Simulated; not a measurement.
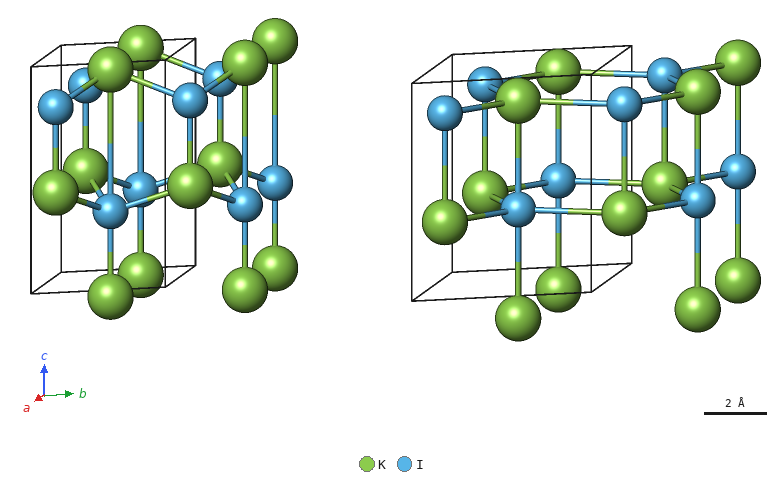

Two geometries of a crystal of KI (a generated structure, set up in P6_3mc), drawn at one scale. One is the start of a relaxation, the other its converged end. Style: ball-and-stick. Shown: the cell of the calculation, repeated 2 × 2 × 1 with one cell outlined, slightly off an axis.

All numbers below come from DFT, PBE, PAW with the program's default frozen-core files, scalar-relativistic. Set-up: plane-wave cutoff 420 eV; k-point mesh 8 × 8 × 5; occupations fermi dirac; smearing width 0.05 eV; no spin polarisation; cell and atoms relaxed; force threshold 0.005 eV/Å; at most 80 steps.

Which geometry has the lower energy?

Answer. The right one is the relaxed one. Case: cell and atoms relaxed from a first guess. Over 16 accepted moves (20 points after the start) the energy falls by 1102 meV per atom. The largest force component goes from 0.012 to under 0.0001 eV/Å. The pressure goes from 20.09 to 0.01 GPa. The line search rejected the trial step at point 16 of the run, counted from 0. At 3 points the geometry stayed and the basis and grid were re-selected for the new cell (energy shift of 43.8 meV per atom at most each time). The largest moves relative to the cell, 0.44 Å, are those of K and I atoms. Largest moves by element: K 0.44 Å, I 0.44 Å. The volume changes by +71.1 %, with a = b 4.556 → 6.086 Å (+33.6 %), c 7.426 → 7.119 Å (−4.1 %). Near-neighbour distances that change, for instance: I–K 4.634 → 3.559 Å, I–K 2.792 → 3.559 Å, I–K 2.787 → 3.514 Å. Bond angles that change, for instance: K–I–K 109.3° → 90.0°, I–K–I 109.3° → 90.0°, I–K–I 109.6° → 120.0°. The space group (tolerance 0.01 Å) goes from P6_3mc (No. 186) to P6_3/mmc (No. 194). The run took about 2.8 core-minutes on a shared host.
